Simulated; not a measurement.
**CaSi: geometry relaxation (part 2 of 3)**

The same run, continued: CaSi (8 atoms in the cell); DFT PBE, scalar-relativistic, plane waves, PAW, no spin polarisation; cutoff 420 eV, 6×4×4 k-mesh, Gaussian smearing of 0.1 eV. The structure was made by swapping elements on the sites of another compound; it need not be a known phase. It belongs to a series of runs on one base structure; here: nickel arsenide type (P6_3/mmc, No. 194); cell x2, atoms moved at random (sigma 0.15 Å) and cell strained at random (1.5 %), then relaxed without symmetry.

Geometry of the input (Å; fractional positions):
```
1.8609  -3.1444  -0.0907
-5.3331  -3.0003  -0.0371
0.0676  -0.2252  -8.9391
Ca 0.4830  0.5117  0.9947
Ca 1.0170  0.0009  0.0037
Ca 0.4857  0.4775  0.4873
Ca 1.0735  1.0419  0.5096
Si 0.3925  0.8335  0.7497
Si -0.0208  0.3008  0.7594
Si 0.0205  0.6705  0.2574
Si 0.5487  0.1633  0.2384
```

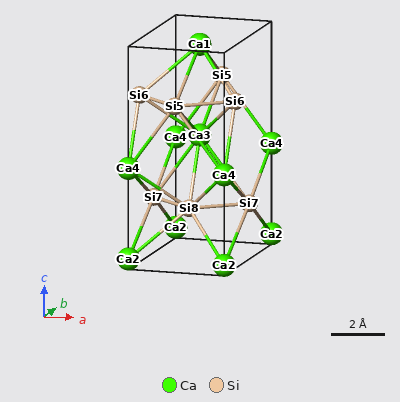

**Figure 1.** The geometry at step 9 of the log (ball-and-stick view of the cell of the calculation, seen slightly off an axis; atoms are numbered from 1 in the order of the input).

What the program printed, continued:
```
SCF iter   1: F=—  HF=-9812.412393 eV  |F-HF|=—  |Δ(HF+E_count)|=         —  Δρ=7.04e-3  dr2=3.54e-1  ethr=6.32e-4  ⟨swp⟩=1.0  Hψ=11068  notcnv=0
preconditioner: auto → Kerker (q_TF=auto, 2.203 Å⁻¹)  [metal: Δε(μ)=0.058 eV  Ē_g=5.017 eV  σ=0.100 eV  W_gap=0.31  n_scr=40 (ndim 8)  ℏωp=12.8 eV  f_vac=0.000  D(μ)=1.47/eV (n_scr^D=4)]
SCF iter   2: F=—  HF=-9812.386615 eV  |F-HF|=—  |Δ(HF+E_count)|=   2.58e-2  Δρ=4.24e-3  dr2=1.40e-1  ethr=6.32e-4  ⟨swp⟩=1.0  Hψ=1872  notcnv=0
SCF iter   3: F=—  HF=-9812.372892 eV  |F-HF|=—  |Δ(HF+E_count)|=   1.37e-2  Δρ=8.83e-4  dr2=4.34e-3  ethr=2.51e-4  ⟨swp⟩=2.0  Hψ=2129  notcnv=0
SCF iter   4: F=—  HF=-9812.372306 eV  |F-HF|=—  |Δ(HF+E_count)|=   5.87e-4  Δρ=3.15e-4  dr2=6.99e-4  ethr=7.76e-6  ⟨swp⟩=2.0  Hψ=2547  notcnv=0
SCF iter   5: F=—  HF=-9812.372133 eV  |F-HF|=—  |Δ(HF+E_count)|=   1.72e-4  Δρ=8.46e-5  dr2=3.21e-5  ethr=1.25e-6  ⟨swp⟩=2.1  Hψ=2792  notcnv=0
SCF iter   6: F=—  HF=-9812.372129 eV  |F-HF|=—  |Δ(HF+E_count)|=   4.00e-6  Δρ=2.84e-5  dr2=3.72e-6  ethr=5.74e-8  ⟨swp⟩=2.0  Hψ=2330  notcnv=0
SCF iter   7: F=-9812.372129 eV  HF=-9812.372129 eV  |F-HF|=7.16e-8  |Δ(HF+E_count)|=   4.65e-7  Δρ=9.03e-6  dr2=2.80e-7  ethr=1.43e-9  ⟨swp⟩=9.0  Hψ=8874  notcnv=0
SCF 5 converged in 7 iterations: F = -9812.372129 eV  dr2 = 2.80e-7
relax step   5: F+E_penalty+E_count = -9812.37212887 eV  Δ(F+E_penalty+E_count) = -8.397e-1 eV  max|allowed force component| = 1.243e0 eV/Å  Δτ_max = 0.2000 Å  P = -0.942 GPa  Ω = 201.955 Å³  energy of the carried Pulay correction = -1.584e-4 eV  (7 SCF iters, dr2 threshold 8.00e-7 eV, accepted)
Crystal: 8 atoms, lattice volume = 199.856 Å³
Basis set: ecut = 420 eV, 3871 PW (Γ), exchange–correlation on 50×90×120 points (8 copies of the dense FFT grid, shifted against one another)
iter 1 solved again at ethr=5.81e-4 eV; its pass at ethr=3.10e-3 eV (dr2=3.25e-1 eV) is discarded
SCF iter   1: F=—  HF=-9813.142546 eV  |F-HF|=—  |Δ(HF+E_count)|=         —  Δρ=6.99e-3  dr2=3.25e-1  ethr=5.81e-4  ⟨swp⟩=1.1  Hψ=10960  notcnv=0
preconditioner: auto → Kerker (q_TF=auto, 2.207 Å⁻¹)  [metal: Δε(μ)=0.085 eV  Ē_g=5.207 eV  σ=0.100 eV  W_gap=0.45  n_scr=40 (ndim 8)  ℏωp=12.9 eV  f_vac=0.000  D(μ)=2.18/eV (n_scr^D=8)]
SCF iter   2: F=—  HF=-9813.111853 eV  |F-HF|=—  |Δ(HF+E_count)|=   3.07e-2  Δρ=3.90e-3  dr2=9.88e-2  ethr=5.81e-4  ⟨swp⟩=1.1  Hψ=1879  notcnv=0
SCF iter   3: F=—  HF=-9813.103276 eV  |F-HF|=—  |Δ(HF+E_count)|=   8.58e-3  Δρ=9.75e-4  dr2=5.51e-3  ethr=1.76e-4  ⟨swp⟩=2.0  Hψ=2297  notcnv=0
SCF iter   4: F=—  HF=-9813.103148 eV  |F-HF|=—  |Δ(HF+E_count)|=   1.28e-4  Δρ=5.88e-4  dr2=4.52e-3  ethr=9.84e-6  ⟨swp⟩=2.0  Hψ=2711  notcnv=0
SCF iter   5: F=—  HF=-9813.102882 eV  |F-HF|=—  |Δ(HF+E_count)|=   2.67e-4  Δρ=3.16e-4  dr2=1.27e-3  ethr=8.08e-6  ⟨swp⟩=1.0  Hψ=1879  notcnv=0
SCF iter   6: F=—  HF=-9813.102782 eV  |F-HF|=—  |Δ(HF+E_count)|=   9.91e-5  Δρ=1.17e-4  dr2=1.83e-4  ethr=2.27e-6  ⟨swp⟩=1.0  Hψ=1797  notcnv=0
SCF iter   7: F=—  HF=-9813.102621 eV  |F-HF|=—  |Δ(HF+E_count)|=   1.62e-4  Δρ=1.66e-5  dr2=2.60e-6  ethr=3.27e-7  ⟨swp⟩=1.2  Hψ=1801  notcnv=0
SCF iter   8: F=-9813.102620 eV  HF=-9813.102621 eV  |F-HF|=2.25e-7  |Δ(HF+E_count)|=   3.13e-8  Δρ=6.86e-6  dr2=3.13e-7  ethr=1.43e-9  ⟨swp⟩=9.5  Hψ=8116  notcnv=0
SCF 6 converged in 8 iterations: F = -9813.102620 eV  dr2 = 3.13e-7
relax step   6: F+E_penalty+E_count = -9813.10262034 eV  Δ(F+E_penalty+E_count) = -7.305e-1 eV  max|allowed force component| = 8.757e-1 eV/Å  Δτ_max = 0.1986 Å  P = -0.704 GPa  Ω = 199.856 Å³  energy of the carried Pulay correction = -1.243e-5 eV  (8 SCF iters, dr2 threshold 8.00e-7 eV, accepted)
Crystal: 8 atoms, lattice volume = 197.365 Å³
Basis set: ecut = 420 eV, 3817 PW (Γ), exchange–correlation on 50×90×120 points (8 copies of the dense FFT grid, shifted against one another)
iter 1 solved again at ethr=5.74e-4 eV; its pass at ethr=3.10e-3 eV (dr2=3.21e-1 eV) is discarded
SCF iter   1: F=—  HF=-9813.757834 eV  |F-HF|=—  |Δ(HF+E_count)|=         —  Δρ=9.05e-3  dr2=3.28e-1  ethr=5.74e-4  ⟨swp⟩=1.0  Hψ=11142  notcnv=0
preconditioner: auto → Kerker (q_TF=auto, 2.212 Å⁻¹)  [metal: Δε(μ)=0.006 eV  Ē_g=5.458 eV  σ=0.100 eV  W_gap=0.04  n_scr=40 (ndim 8)  ℏωp=12.9 eV  f_vac=0.000  D(μ)=2.61/eV (n_scr^D=10)]
SCF iter   2: F=—  HF=-9813.707520 eV  |F-HF|=—  |Δ(HF+E_count)|=   5.03e-2  Δρ=5.44e-3  dr2=1.20e-1  ethr=5.74e-4  ⟨swp⟩=1.3  Hψ=1932  notcnv=0
SCF iter   3: F=—  HF=-9813.683915 eV  |F-HF|=—  |Δ(HF+E_count)|=   2.36e-2  Δρ=6.67e-4  dr2=2.17e-3  ethr=2.14e-4  ⟨swp⟩=2.2  Hψ=2830  notcnv=0
SCF iter   4: F=—  HF=-9813.683995 eV  |F-HF|=—  |Δ(HF+E_count)|=   8.07e-5  Δρ=2.56e-4  dr2=4.88e-4  ethr=3.87e-6  ⟨swp⟩=1.5  Hψ=2084  notcnv=0  defer=2
SCF iter   5: F=—  HF=-9813.683877 eV  |F-HF|=—  |Δ(HF+E_count)|=   1.18e-4  Δρ=7.09e-5  dr2=3.92e-5  ethr=8.71e-7  ⟨swp⟩=2.0  Hψ=2126  notcnv=0  defer=2
SCF iter   6: F=—  HF=-9813.683874 eV  |F-HF|=—  |Δ(HF+E_count)|=   3.22e-6  Δρ=2.42e-5  dr2=2.79e-6  ethr=7.01e-8  ⟨swp⟩=2.4  Hψ=2558  notcnv=0  defer=2
SCF iter   7: F=-9813.683874 eV  HF=-9813.683874 eV  |F-HF|=8.27e-8  |Δ(HF+E_count)|=   7.59e-8  Δρ=8.05e-6  dr2=2.31e-7  ethr=1.43e-9  ⟨swp⟩=8.7  Hψ=8259  notcnv=0
SCF 7 converged in 7 iterations: F = -9813.683874 eV  dr2 = 2.31e-7
relax step   7: F+E_penalty+E_count = -9813.68387411 eV  Δ(F+E_penalty+E_count) = -5.813e-1 eV  max|allowed force component| = 6.242e-1 eV/Å  Δτ_max = 0.1925 Å  P = +0.831 GPa  Ω = 197.365 Å³  energy of the carried Pulay correction = +1.628e-4 eV  (7 SCF iters, dr2 threshold 8.00e-7 eV, accepted)
Crystal: 8 atoms, lattice volume = 199.156 Å³
iter 1 solved again at ethr=2.52e-4 eV; its pass at ethr=3.10e-3 eV (dr2=1.41e-1 eV) is discarded
SCF iter   1: F=—  HF=-9813.757096 eV  |F-HF|=—  |Δ(HF+E_count)|=         —  Δρ=5.34e-3  dr2=1.44e-1  ethr=2.52e-4  ⟨swp⟩=1.0  Hψ=10798  notcnv=0
preconditioner: auto → Kerker (q_TF=auto, 2.208 Å⁻¹)  [metal: Δε(μ)=0.021 eV  Ē_g=5.430 eV  σ=0.100 eV  W_gap=0.12  n_scr=40 (ndim 8)  ℏωp=12.9 eV  f_vac=0.000  D(μ)=3.15/eV (n_scr^D=12)]
SCF iter   2: F=—  HF=-9813.739976 eV  |F-HF|=—  |Δ(HF+E_count)|=   1.71e-2  Δρ=3.29e-3  dr2=6.23e-2  ethr=2.52e-4  ⟨swp⟩=1.0  Hψ=1872  notcnv=0
SCF iter   3: F=—  HF=-9813.728958 eV  |F-HF|=—  |Δ(HF+E_count)|=   1.10e-2  Δρ=5.24e-4  dr2=2.05e-3  ethr=1.11e-4  ⟨swp⟩=2.0  Hψ=2354  notcnv=0
SCF iter   4: F=—  HF=-9813.728888 eV  |F-HF|=—  |Δ(HF+E_count)|=   7.01e-5  Δρ=1.75e-4  dr2=2.28e-4  ethr=3.66e-6  ⟨swp⟩=2.6  Hψ=2685  notcnv=0
SCF iter   5: F=—  HF=-9813.728671 eV  |F-HF|=—  |Δ(HF+E_count)|=   2.17e-4  Δρ=5.06e-5  dr2=8.70e-6  ethr=4.07e-7  ⟨swp⟩=2.7  Hψ=2805  notcnv=0
SCF iter   6: F=—  HF=-9813.728672 eV  |F-HF|=—  |Δ(HF+E_count)|=   8.13e-7  Δρ=1.67e-5  dr2=8.37e-7  ethr=1.43e-9  ⟨swp⟩=9.1  Hψ=9085  notcnv=0
SCF iter   7: F=-9813.728672 eV  HF=-9813.728672 eV  |F-HF|=4.10e-9  |Δ(HF+E_count)|=   1.87e-7  Δρ=3.81e-6  dr2=6.08e-8  ethr=1.43e-9  ⟨swp⟩=4.8  Hψ=6388  notcnv=0
SCF 8 converged in 7 iterations: F = -9813.728672 eV  dr2 = 6.08e-8
relax step   8: F+E_penalty+E_count = -9813.72867231 eV  Δ(F+E_penalty+E_count) = -4.480e-2 eV  max|allowed force component| = 1.485e0 eV/Å  Δτ_max = 0.1959 Å  P = +0.676 GPa  Ω = 199.156 Å³  energy of the carried Pulay correction = +3.660e-5 eV  (7 SCF iters, dr2 threshold 8.00e-7 eV, accepted)
Crystal: 8 atoms, lattice volume = 201.049 Å³
Basis set: ecut = 420 eV, 3935 PW (Γ), exchange–correlation on 50×90×120 points (8 copies of the dense FFT grid, shifted against one another)
iter 1 solved again at ethr=7.52e-5 eV; its pass at ethr=3.10e-3 eV (dr2=4.21e-2 eV) is discarded
SCF iter   1: F=—  HF=-9813.876259 eV  |F-HF|=—  |Δ(HF+E_count)|=         —  Δρ=2.92e-3  dr2=4.11e-2  ethr=7.52e-5  ⟨swp⟩=1.2  Hψ=10308  notcnv=0
preconditioner: auto → Kerker (q_TF=auto, 2.205 Å⁻¹)  [metal: Δε(μ)=0.019 eV  Ē_g=5.313 eV  σ=0.100 eV  W_gap=0.11  n_scr=40 (ndim 8)  ℏωp=12.8 eV  f_vac=0.000  D(μ)=3.42/eV (n_scr^D=12)]
SCF iter   2: F=—  HF=-9813.870475 eV  |F-HF|=—  |Δ(HF+E_count)|=   5.78e-3  Δρ=1.75e-3  dr2=1.64e-2  ethr=7.34e-5  ⟨swp⟩=1.2  Hψ=1882  notcnv=0
SCF iter   3: F=—  HF=-9813.867406 eV  |F-HF|=—  |Δ(HF+E_count)|=   3.07e-3  Δρ=2.37e-4  dr2=6.99e-4  ethr=2.93e-5  ⟨swp⟩=2.0  Hψ=2415  notcnv=0
SCF iter   4: F=—  HF=-9813.867140 eV  |F-HF|=—  |Δ(HF+E_count)|=   2.66e-4  Δρ=9.12e-5  dr2=7.40e-5  ethr=1.25e-6  ⟨swp⟩=1.8  Hψ=2061  notcnv=0
SCF iter   5: F=—  HF=-9813.867131 eV  |F-HF|=—  |Δ(HF+E_count)|=   9.39e-6  Δρ=2.55e-5  dr2=3.26e-6  ethr=1.32e-7  ⟨swp⟩=2.8  Hψ=2919  notcnv=0
SCF iter   6: F=-9813.867131 eV  HF=-9813.867131 eV  |F-HF|=2.70e-9  |Δ(HF+E_count)|=   4.64e-8  Δρ=7.66e-6  dr2=1.76e-7  ethr=1.43e-9  ⟨swp⟩=7.6  Hψ=8626  notcnv=0
SCF 9 converged in 6 iterations: F = -9813.867131 eV  dr2 = 1.76e-7
relax step   9: F+E_penalty+E_count = -9813.86713103 eV  Δ(F+E_penalty+E_count) = -1.385e-1 eV  max|allowed force component| = 1.417e-1 eV/Å  Δτ_max = 0.1134 Å  P = -0.615 GPa  Ω = 201.049 Å³  energy of the carried Pulay correction = -9.559e-5 eV  (6 SCF iters, dr2 threshold 8.00e-7 eV, accepted)
Crystal: 8 atoms, lattice volume = 199.258 Å³
Basis set: ecut = 420 eV, 3907 PW (Γ), exchange–correlation on 50×90×120 points (8 copies of the dense FFT grid, shifted against one another)
iter 1 solved again at ethr=8.55e-5 eV; its pass at ethr=3.10e-3 eV (dr2=4.79e-2 eV) is discarded
SCF iter   1: F=—  HF=-9813.878805 eV  |F-HF|=—  |Δ(HF+E_count)|=         —  Δρ=3.10e-3  dr2=4.80e-2  ethr=8.55e-5  ⟨swp⟩=1.1  Hψ=10177  notcnv=0
preconditioner: auto → Kerker (q_TF=auto, 2.208 Å⁻¹)  [metal: Δε(μ)=0.023 eV  Ē_g=5.392 eV  σ=0.100 eV  W_gap=0.13  n_scr=40 (ndim 8)  ℏωp=12.9 eV  f_vac=0.000  D(μ)=3.98/eV (n_scr^D=20)]
SCF iter   2: F=—  HF=-9813.873429 eV  |F-HF|=—  |Δ(HF+E_count)|=   5.38e-3  Δρ=1.96e-3  dr2=2.13e-2  ethr=8.55e-5  ⟨swp⟩=1.0  Hψ=1872  notcnv=0
SCF iter   3: F=—  HF=-9813.869477 eV  |F-HF|=—  |Δ(HF+E_count)|=   3.95e-3  Δρ=3.53e-4  dr2=4.11e-4  ethr=3.80e-5  ⟨swp⟩=2.0  Hψ=2320  notcnv=0
SCF iter   4: F=—  HF=-9813.869340 eV  |F-HF|=—  |Δ(HF+E_count)|=   1.36e-4  Δρ=1.03e-4  dr2=3.79e-5  ethr=7.35e-7  ⟨swp⟩=2.7  Hψ=3140  notcnv=0
SCF iter   5: F=—  HF=-9813.869344 eV  |F-HF|=—  |Δ(HF+E_count)|=   3.53e-6  Δρ=2.58e-5  dr2=1.92e-6  ethr=6.77e-8  ⟨swp⟩=2.9  Hψ=3120  notcnv=0
SCF iter   6: F=-9813.869345 eV  HF=-9813.869345 eV  |F-HF|=3.31e-8  |Δ(HF+E_count)|=   5.80e-7  Δρ=8.57e-6  dr2=2.05e-7  ethr=1.43e-9  ⟨swp⟩=7.3  Hψ=8753  notcnv=0
SCF 10 converged in 6 iterations: F = -9813.869345 eV  dr2 = 2.05e-7
relax step  10: F+E_penalty+E_count = -9813.86934457 eV  Δ(F+E_penalty+E_count) = -2.214e-3 eV  max|allowed force component| = 1.170e-1 eV/Å  Δτ_max = 0.0749 Å  P = -0.292 GPa  Ω = 199.258 Å³  energy of the carried Pulay correction = +2.942e-5 eV  (6 SCF iters, dr2 threshold 8.00e-7 eV, accepted)
Crystal: 8 atoms, lattice volume = 197.337 Å³
iter 1 solved again at ethr=1.05e-5 eV; its pass at ethr=3.10e-3 eV (dr2=5.86e-3 eV) is discarded
SCF iter   1: F=—  HF=-9813.888357 eV  |F-HF|=—  |Δ(HF+E_count)|=         —  Δρ=1.25e-3  dr2=5.88e-3  ethr=1.05e-5  ⟨swp⟩=2.2  Hψ=10715  notcnv=0
preconditioner: auto → Kerker (q_TF=auto, 2.212 Å⁻¹)  [metal: Δε(μ)=0.002 eV  Ē_g=5.383 eV  σ=0.100 eV  W_gap=0.01  n_scr=40 (ndim 8)  ℏωp=12.9 eV  f_vac=0.000  D(μ)=3.52/eV (n_scr^D=20)]
SCF iter   2: F=—  HF=-9813.887889 eV  |F-HF|=—  |Δ(HF+E_count)|=   4.68e-4  Δρ=7.89e-4  dr2=2.58e-3  ethr=1.05e-5  ⟨swp⟩=1.0  Hψ=1872  notcnv=0
SCF iter   3: F=—  HF=-9813.887516 eV  |F-HF|=—  |Δ(HF+E_count)|=   3.74e-4  Δρ=1.24e-4  dr2=7.26e-5  ethr=4.60e-6  ⟨swp⟩=2.0  Hψ=2269  notcnv=0
SCF iter   4: F=—  HF=-9813.887315 eV  |F-HF|=—  |Δ(HF+E_count)|=   2.01e-4  Δρ=5.50e-5  dr2=8.03e-6  ethr=1.30e-7  ⟨swp⟩=2.3  Hψ=2873  notcnv=0
SCF iter   5: F=-9813.887315 eV  HF=-9813.887315 eV  |F-HF|=7.31e-8  |Δ(HF+E_count)|=   5.59e-7  Δρ=9.10e-6  dr2=1.88e-7  ethr=1.43e-9  ⟨swp⟩=5.2  Hψ=9246  notcnv=0
SCF 11 converged in 5 iterations: F = -9813.887315 eV  dr2 = 1.88e-7
relax step  11: F+E_penalty+E_count = -9813.88731541 eV  Δ(F+E_penalty+E_count) = -1.797e-2 eV  max|allowed force component| = 3.577e-2 eV/Å  Δτ_max = 0.0338 Å  P = +0.148 GPa  Ω = 197.337 Å³  energy of the carried Pulay correction = +1.648e-4 eV  (5 SCF iters, dr2 threshold 8.00e-7 eV, accepted)
Crystal: 8 atoms, lattice volume = 198.027 Å³
Basis set: ecut = 420 eV, 3903 PW (Γ), exchange–correlation on 50×90×120 points (8 copies of the dense FFT grid, shifted against one another)
iter 1 solved again at ethr=1.49e-6 eV; its pass at ethr=3.10e-3 eV (dr2=8.33e-4 eV) is discarded
SCF iter   1: F=—  HF=-9813.888584 eV  |F-HF|=—  |Δ(HF+E_count)|=         —  Δρ=3.71e-4  dr2=9.16e-4  ethr=1.49e-6  ⟨swp⟩=2.4  Hψ=9592  notcnv=0
preconditioner: auto → Kerker (q_TF=auto, 2.210 Å⁻¹)  [metal: Δε(μ)=0.018 eV  Ē_g=5.385 eV  σ=0.100 eV  W_gap=0.10  n_scr=40 (ndim 8)  ℏωp=12.9 eV  f_vac=0.000  D(μ)=3.59/eV (n_scr^D=20)]
SCF iter   2: F=—  HF=-9813.888459 eV  |F-HF|=—  |Δ(HF+E_count)|=   1.25e-4  Δρ=2.18e-4  dr2=3.35e-4  ethr=1.49e-6  ⟨swp⟩=1.2  Hψ=1882  notcnv=0
SCF iter   3: F=—  HF=-9813.888381 eV  |F-HF|=—  |Δ(HF+E_count)|=   7.80e-5  Δρ=5.49e-5  dr2=2.79e-5  ethr=5.98e-7  ⟨swp⟩=2.0  Hψ=2230  notcnv=0
SCF iter   4: F=—  HF=-9813.888176 eV  |F-HF|=—  |Δ(HF+E_count)|=   2.05e-4  Δρ=2.16e-5  dr2=1.83e-6  ethr=4.98e-8  ⟨swp⟩=3.0  Hψ=3126  notcnv=0
SCF iter   5: F=—  HF=-9813.888176 eV  |F-HF|=—  |Δ(HF+E_count)|=   2.26e-8  Δρ=6.85e-6  dr2=1.36e-7  ethr=3.27e-9  ⟨swp⟩=2.9  Hψ=3119  notcnv=0
SCF iter   6: F=-9813.888176 eV  HF=-9813.888176 eV  |F-HF|=1.40e-9  |Δ(HF+E_count)|=   1.64e-8  Δρ=1.57e-6  dr2=8.11e-9  ethr=1.62e-10  ⟨swp⟩=5.4  Hψ=6930  notcnv=0
SCF 12 converged in 6 iterations: F = -9813.888176 eV  dr2 = 8.11e-9
  greatest PAW one-centre occupation: 0.995 electrons in one spin orbital (limit 2), on the Ca atom at site 0 (counted from 0), in its partial waves of l = 0
relax step  12: F+E_penalty+E_count = -9813.88817600 eV  Δ(F+E_penalty+E_count) = -8.606e-4 eV  max|allowed force component| = 3.421e-3 eV/Å  Δτ_max = 0.0080 Å  P = -0.017 GPa  Ω = 198.027 Å³  energy of the carried Pulay correction = +1.160e-4 eV  (6 SCF iters, dr2 threshold 9.09e-8 eV, accepted)
Basis set: ecut = 420 eV, 3903 PW (Γ), exchange–correlation on 54×80×120 points (8 copies of the dense FFT grid, shifted against one another)
Initial wavefunctions: pseudopotential atomic-orbital guess (no wavefunctions were taken with the density)
iter 1 solved again at ethr=6.59e-7 eV; its pass at ethr=3.10e-3 eV (dr2=3.69e-4 eV) is discarded
SCF iter   1: F=—  HF=-9813.888780 eV  |F-HF|=—  |Δ(HF+E_count)|=         —  Δρ=4.75e-5  dr2=4.22e-7  ethr=6.59e-7  ⟨swp⟩=3.1  Hψ=14385  notcnv=0
eigensolver tolerance schedule: the retry pair's looser diagonalisation over-reported the residual by 874.75 of it (diagonalisation noise at 0.23 of the residual, at the tolerance the schedule requests for it); recorded, not acted on — ethr = c·dr2/N_el stays at c = 1.0e-1
preconditioner: auto → Kerker (q_TF=auto, 2.210 Å⁻¹)  [metal: Δε(μ)=0.019 eV  Ē_g=5.385 eV  σ=0.100 eV  W_gap=0.10  n_scr=40 (ndim 8)  ℏωp=12.9 eV  f_vac=0.000  D(μ)=3.60/eV (n_scr^D=20)]
SCF iter   2: F=—  HF=-9813.888715 eV  |F-HF|=—  |Δ(HF+E_count)|=   6.52e-5  Δρ=2.52e-5  dr2=1.22e-7  ethr=7.53e-10  ⟨swp⟩=2.0  Hψ=3337  notcnv=0
SCF iter   3: F=—  HF=-9813.888716 eV  |F-HF|=—  |Δ(HF+E_count)|=   1.78e-6  Δρ=9.48e-7  dr2=1.52e-9  ethr=2.19e-10  ⟨swp⟩=3.0  Hψ=3403  notcnv=0
SCF iter   4: F=-9813.888716 eV  HF=-9813.888716 eV  |F-HF|=0.00e0  |Δ(HF+E_count)|=  5.78e-10  Δρ=4.07e-7  dr2=5.22e-10  ethr=1.29e-12  ⟨swp⟩=6.7  Hψ=7073  notcnv=0
SCF 13 converged in 4 iterations: F = -9813.888716 eV  dr2 = 5.22e-10
```

Time and hardware: the PBE cell relaxation behind this (8 atoms in its input) took 7.9 min (wall time) on one thread of Intel Xeon Platinum 8259CL (Skylake/Cascade Lake), with a peak memory of 0.63 GiB. Command: `dft run input.yaml --threads 1 --pin off --max-ram 2560MiB --backend cpu --events-out ev --progress --plain --runs-dir out`. The host was shared, and the program was a development build.
